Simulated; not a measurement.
## Two runs on C

System: C (Fm-3m, 1 atom in the cell).
Method of the first run: DFT, r2SCAN, plane waves (500 eV) with PAW, scalar-relativistic, no spin polarisation.

The geometry comes from this level: r2SCAN. Text and figures count atoms from 1; the logs count them from 0 in places.

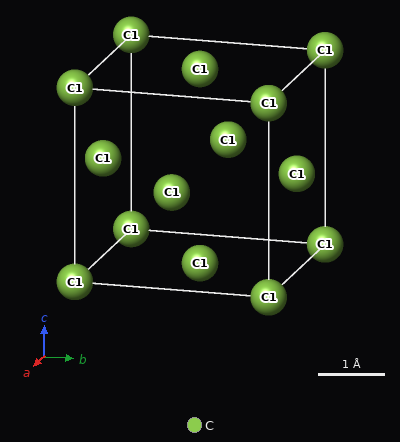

The structure as given in the input (ball-and-stick view of the cell 4 times as large as that of the calculation, set on its symmetry axes, seen slightly off an axis; atoms are numbered from 1 in the order of the input).

**The input, the first run**
```yaml
crystal:
  lattice:
    - [0.0, 1.5481131776, 1.5481131776]
    - [1.5481131776, 0.0, 1.5481131776]
    - [1.5481131776, 1.5481131776, 0.0]
  atoms:
    - { symbol: C, position: [0.0, 0.0, 0.0] }
hamiltonian:
  xc: r2scan
  pseudopotentials:
    kind: paw
    paw:
      C: "pseudopotentials/C.paw"
basis:
  ecutwfc: 500
  fft_grid_basis: typed
kpoints:
  mp_grid: { grid: [9, 9, 9], shift: [0, 0, 0] }
magnetization:
  spin_polarized: false
scf:
  occupations: { method: fermi_dirac, width: 0.1 }
```

Command:
```bash
dft run input.yaml --threads 4 --pin off --max-ram 8192MiB --backend cpu --events-out ev --progress --plain --runs-dir out
```

Hardware: 4 threads of Arm Neoverse V2, 128 GiB of memory available, shared host.

**Output, shortened to warnings, some set-up lines, iterations and results (the first run)**
```
Basis set: ecut = 500 eV, 169 PW (Γ), exchange–correlation on 64×64×64 points (64 copies of the dense FFT grid, shifted against one another)
Symmetry: 48 space group operations
k-points: 35 of 729
Initial density: superposition of atomic densities (neutral atoms: chi_scale 0, normalization atom), corrected by the library's trained network
[...]
SCF iter   1: F=—  HF=-246.840786 eV  |F-HF|=—  |Δ(HF+E_count)|=         —  Δρ=8.81e-3  dr2=2.09e-3  dr2_τ=3.08e-3  ethr=1.77e-3  ⟨swp⟩=5.0  Hψ=1676  notcnv=0
SCF iter   2: F=—  HF=-246.856299 eV  |F-HF|=—  |Δ(HF+E_count)|=   1.55e-2  Δρ=4.14e-3  dr2=3.78e-4  dr2_τ=2.23e-5  ethr=5.22e-5  ⟨swp⟩=2.3  Hψ=694  notcnv=0  defer=6
SCF iter   3: F=—  HF=-246.856608 eV  |F-HF|=—  |Δ(HF+E_count)|=   3.09e-4  Δρ=7.56e-4  dr2=1.24e-5  dr2_τ=2.32e-6  ethr=9.44e-6  ⟨swp⟩=2.1  Hψ=267  notcnv=0  defer=6
SCF iter   4: F=—  HF=-246.856624 eV  |F-HF|=—  |Δ(HF+E_count)|=   1.64e-5  Δρ=4.72e-5  dr2=7.44e-8  dr2_τ=3.96e-9  ethr=3.11e-7  ⟨swp⟩=2.2  Hψ=270  notcnv=0  defer=6
SCF iter   5: F=-246.856624 eV  HF=-246.856624 eV  |F-HF|=6.20e-10  |Δ(HF+E_count)|=   1.80e-7  Δρ=2.45e-6  dr2=9.81e-11  dr2_τ=1.15e-10  ethr=1.86e-9  ⟨swp⟩=2.0  Hψ=269  …
SCF iter   6: F=-246.856624 eV  HF=-246.856624 eV  |F-HF|=3.64e-12  |Δ(HF+E_count)|=  8.02e-10  Δρ=2.66e-7  dr2=2.07e-12  dr2_τ=1.28e-13  ethr=2.45e-12  ⟨swp⟩=1.0  Hψ=584  …
SCF 1 converged in 6 iterations: F = -246.856624 eV  dr2 = 2.07e-12
SCF converged after 6 iterations
Free energy (F): -246.856624 eV
Harris-Foulkes:  -246.856624 eV  (|F-HF|=3.64e-12)
Internal energy: -246.841722 eV  (E = F + TS)
E sigma→0 (E₀):  -246.849173 eV
Entropy (-TS):   -0.014902 eV (-14.902 meV/atom)
Fermi energy:    10.473779 eV
--- Per-component energies (eV) ---
  E_band       = 10.529134
  E_kinetic    = 76.480950
  E_local      = -43.360586  (includes V_loc(G=0)·N_el)
  E_nonlocal   = 28.470186
  E_hartree    = 5.666224
  E_xc         = -44.791154
  E_vxc        = -62.128225  (∫ρ·V_xc dr)
  E_paw        = -98.699722  (= ΣΔE_a)
  E_vpaw       = -3.798950  (= ΣTr[D̂ρ^β])
  E_aug_tail   = 0.000000  (compensation charges beyond the density's cutoff)
  E_vtau       = 3.533307  (kinetic-family band-sum trace: ∫τ·v_τ [+ j·A + Jᵃ·Aᵃ] dr)
  E_ewald      = -170.582847
  E_core_change = -0.024774  (= ΣΔE_core)
  E_smearing   = -0.014902  (= −TS)
  E_closure    = -0.000000  (closes the sum)
  Σ components = -246.856624   (vs F -246.856624, Δ=0.00e0)
```

The second run used a changed input.

**The two runs side by side**

| quantity | the first run | the second run |
| --- | --- | --- |
| outcome | converged | converged |
| free energy per atom (eV) | −246.8566 | −246.3323 |
| energy per atom, smearing taken to zero (eV) | −246.8492 | −246.3273 |
| SCF iterations | 6 | 14 |
| irreducible k-points | 35 | 35 |
| plane waves at Γ | 169 | 169 |
| wall time (shared host) | 0.79 s | 4.3 s |

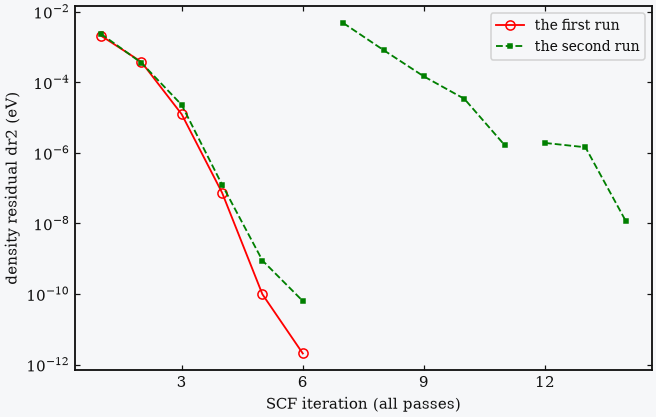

Convergence of the two runs: density residual dr2 against the SCF iteration. A break in a curve parts two SCF passes. The first run takes 6 iterations in all, and the second run takes 14.

Which change of the input explains these differences?

The change (lines with − go, lines with + come):
```diff
-  xc: r2scan
+  xc: r2scan0
```

The total energies belong to different methods, so their difference says nothing on which is more stable or more accurate. The functional changes from r2SCAN to r2scan0. The SCF takes 14 iterations against 6.

**Output, shortened to warnings, some set-up lines, iterations and results (the second run)**
```
Basis set: ecut = 500 eV, 169 PW (Γ), exchange–correlation on 64×64×64 points (64 copies of the dense FFT grid, shifted against one another)
Symmetry: 48 space group operations
k-points: 35 of 729
Initial density: superposition of atomic densities (neutral atoms: chi_scale 0, normalization atom), corrected by the library's trained network
[...]
SCF iter   1: F=—  HF=-246.841029 eV  |F-HF|=—  |Δ(HF+E_count)|=         —  Δρ=9.11e-3  dr2=2.35e-3  dr2_τ=3.07e-3  ethr=1.77e-3  ⟨swp⟩=5.5  Hψ=875  notcnv=0
SCF iter   2: F=—  HF=-246.856673 eV  |F-HF|=—  |Δ(HF+E_count)|=   1.56e-2  Δρ=4.06e-3  dr2=3.57e-4  dr2_τ=2.32e-5  ethr=5.87e-5  ⟨swp⟩=3.0  Hψ=492  notcnv=0  defer=1
SCF iter   3: F=—  HF=-246.856983 eV  |F-HF|=—  |Δ(HF+E_count)|=   3.11e-4  Δρ=1.02e-3  dr2=2.28e-5  dr2_τ=2.86e-6  ethr=5.88e-7  ⟨swp⟩=2.0  Hψ=567  notcnv=0
SCF iter   4: F=—  HF=-246.857014 eV  |F-HF|=—  |Δ(HF+E_count)|=   3.04e-5  Δρ=5.37e-5  dr2=1.25e-7  dr2_τ=3.80e-9  ethr=5.71e-7  ⟨swp⟩=2.6  Hψ=306  notcnv=0
SCF iter   5: F=—  HF=-246.857014 eV  |F-HF|=—  |Δ(HF+E_count)|=   1.77e-7  Δρ=4.69e-6  dr2=8.91e-10  dr2_τ=5.96e-10  ethr=3.14e-9  ⟨swp⟩=3.0  Hψ=352  notcnv=0
[... 7 lines ...]
SCF 2 stopped early in 5 iterations: F = -246.332277 eV  dr2 = 1.65e-6
SCF iter   1: F=—  HF=-246.332251 eV  |F-HF|=—  |Δ(HF+E_count)|=         —  Δρ=1.01e-4  dr2=1.91e-6  dr2_τ=6.61e-8  ethr=5.36e-7  ⟨swp⟩=2.9  Hψ=472  notcnv=0
SCF iter   2: F=—  HF=-246.332251 eV  |F-HF|=—  |Δ(HF+E_count)|=   1.92e-7  Δρ=1.17e-5  dr2=1.44e-6  dr2_τ=7.93e-10  ethr=2.91e-11  ⟨swp⟩=2.8  Hψ=773  notcnv=0
SCF iter   3: F=-246.332298 eV  HF=-246.332298 eV  |F-HF|=2.04e-9  |Δ(HF+E_count)|=   4.72e-5  Δρ=1.29e-5  dr2=1.17e-8  dr2_τ=1.64e-10  ethr=2.91e-11  ⟨swp⟩=3.7  Hψ=409  …
SCF 3 converged in 3 iterations: F = -246.332298 eV  dr2 = 1.17e-8
hybrid outer 2: dexx = +3.236e-7 eV, tail = 2.45e-8 eV, Δε = 6.12e-3 eV (about 4.37e-4 eV left of the loop's levels)
hybrid SCF converged: 2 outer / 8 inner (+6 warm-up), last move |dexx| = 3.24e-7 eV, tail = 2.45e-8 eV
Stability not checked: this state was not tested for a lower state beside it, because the functional holds exact exchange (a hybrid, or Hartree-Fock), whose exchange loop this test does not read (fock_operator; see scf.lower_state_search)
Free energy (F): -246.332299 eV
Frozen-core exchange: fock
Harris-Foulkes:  -246.332299 eV  (|F-HF|=2.04e-9)
Internal energy: -246.322240 eV  (E = F + TS)
E sigma→0 (E₀):  -246.327270 eV
Entropy (-TS):   -0.010058 eV (-10.058 meV/atom)
Fermi energy:    10.706068 eV
--- Per-component energies (eV) ---
  E_band       = 5.486402
  E_kinetic    = 75.613455
  E_local      = -42.017830  (includes V_loc(G=0)·N_el)
  E_nonlocal   = 28.124031
  E_hartree    = 5.386055
  E_xc         = -34.854944
  E_vxc        = -47.402649  (∫ρ·V_xc dr)
  E_exx        = -9.012610  (= α·E_x^exact, valence–valence)
  E_paw        = -98.942790  (= ΣΔE_a)
  E_vpaw       = -3.832203  (= ΣTr[D̂ρ^β])
  E_aug_tail   = -0.000000  (compensation charges beyond the density's cutoff)
  E_vtau       = 2.254640  (kinetic-family band-sum trace: ∫τ·v_τ [+ j·A + Jᵃ·Aᵃ] dr)
  E_ewald      = -170.582847
  E_core_change = -0.034759  (= ΣΔE_core)
  E_smearing   = -0.010058  (= −TS)
  E_closure    = -0.000000  (closes the sum)
  Σ components = -246.332299   (vs F -246.332299, Δ=0.00e0)
  guard bands above this table: 1 of the run's 6 bands, where the rule asks 2: the bands that hold charge and the lowest empty level above them stay in the table. The solve was not asked for them (output.publish_guard_bands: true or output.eigenvalues: true publishes all)
```
